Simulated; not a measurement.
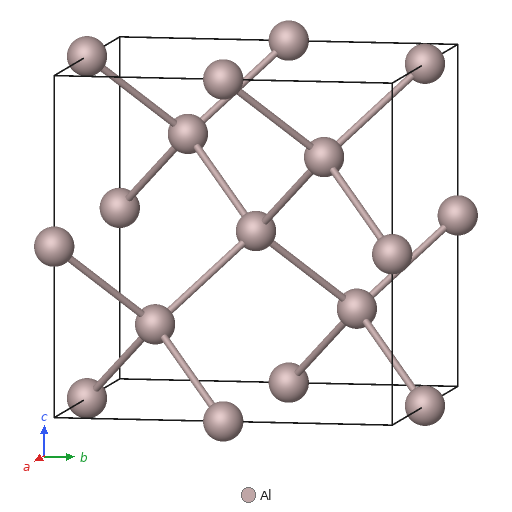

System: Al, space group Fd-3m (No. 227). The picture shows the conventional cell.

Structure:
```
CELL_PARAMETERS angstrom
0.00000 3.02361 3.02361
3.02361 0.00000 3.02361
3.02361 3.02361 0.00000
ATOMIC_POSITIONS crystal
Al 0.12500 0.12500 0.12500
Al 0.87500 0.87500 0.87500
```

Input of one of the runs behind the figure:
```
crystal:
  lattice:
    - [0.0, 2.9827422785, 2.9827422785]
    - [2.9827422785, 0.0, 2.9827422785]
    - [2.9827422785, 2.9827422785, 0.0]
  atoms:
    - { symbol: Al, position: [0.125, 0.125, 0.125] }
    - { symbol: Al, position: [0.875, 0.875, 0.875] }
hamiltonian:
  xc: pbe
  pseudopotentials:
    kind: paw
    paw:
      Al: "pseudopotentials/Al.paw"
basis:
  ecutwfc: 420
  fft_grid_basis: typed
kpoints:
  mp_grid: { grid: [15, 15, 15], shift: [0, 0, 0] }
magnetization:
  spin_polarized: false
scf:
  occupations: { method: fermi_dirac, width: 0.1 }
output:
  stress: true
```

How it was computed, with an electronic-structure code: plane-wave DFT, scalar-relativistic PAW made under PBE with cores redone for the functional, no dispersion; the given relaxed cell is scaled uniformly, energy at zero smearing counts from the unscaled cell, pressure at the given Fermi-Dirac smearing is positive in compression. Level: PBE, no spin polarisation.

- wave cutoff: 420 eV
- smearing width: 0.1 eV
- k mesh: 15×15×15

V(given) is 27.64 Å³/atom.

What does the calculation give for the energy change per atom against V/V(given)? The V/V(given) takes the values 0.88, 0.92, 0.96, 1.00, 1.04, 1.08, 1.12.

A third-order Birch–Murnaghan fit gives V0 = 27.62 Å³/atom, B0 = 37.5 GPa and B′ = 4.2. The energy change per atom is 57.28 meV at V/V(given) 0.88 and 38.76 meV at 1.12; the lowest computed point is at V/V(given) 1.00 (0.00 meV), and no other minimum shows.

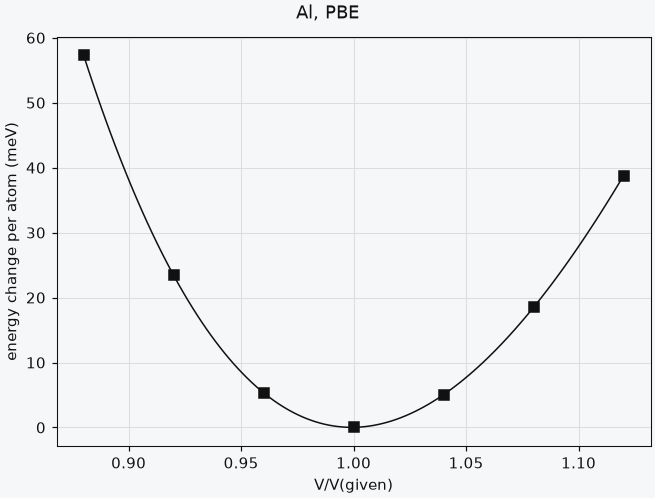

Timing: 7 timed runs behind this (PBE equation of state; inputs of 2 atoms) needed 2.6 to 4.2 s of wall time each (median 3.3 s), on one thread (processor not recorded). The program was a development build.
